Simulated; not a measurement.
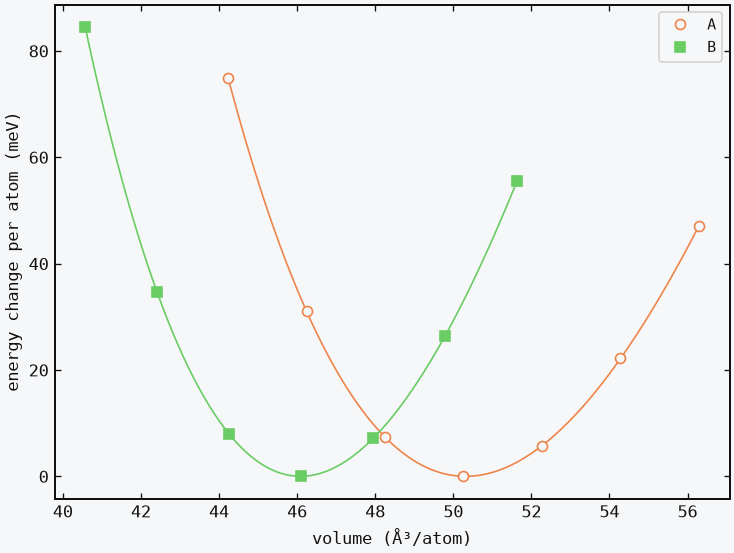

The figure compares two calculations of the energy against volume, each curve from its own zero. The first is for Bi, space group Fd-3m (No. 227).

The cell holds 2 atoms.

Calculation: plane-wave DFT, scalar-relativistic PAW made under PBE with cores redone for the functional, no dispersion; the given relaxed cell is scaled uniformly, energy at zero smearing counts from the unscaled cell, pressure at the given Fermi-Dirac smearing is positive in compression. Level: RPBE, no spin polarisation.

- wave cutoff: 420 eV
- smearing width: 0.1 eV
- k mesh: 8×8×8

In the second, the level changes from RPBE to PBEsol, each curve being scaled from that level's own relaxed cell. The second calculation uses k mesh 9×9×9.

Q: Which of A and B is the second calculation, and what did the change do?

A: B. The equilibrium volume falls from 50.31 to 46.09 Å³/atom (−8.4 %) and the bulk modulus rises from 26.0 to 32.7 GPa (+26 %).

V0 and the bulk modulus come from third-order Birch–Murnaghan fits.

Wall-clock times with 2 atoms in the input: RPBE equation of state (7 runs), 1.5 to 2.8 s each on 2 threads (processor not recorded); PBEsol equation of state (7 runs), 1.7 to 2.7 s each on 2 threads of Arm Neoverse V1. Each time covers all that its run computed. Some hosts were shared, and the program was a development build.
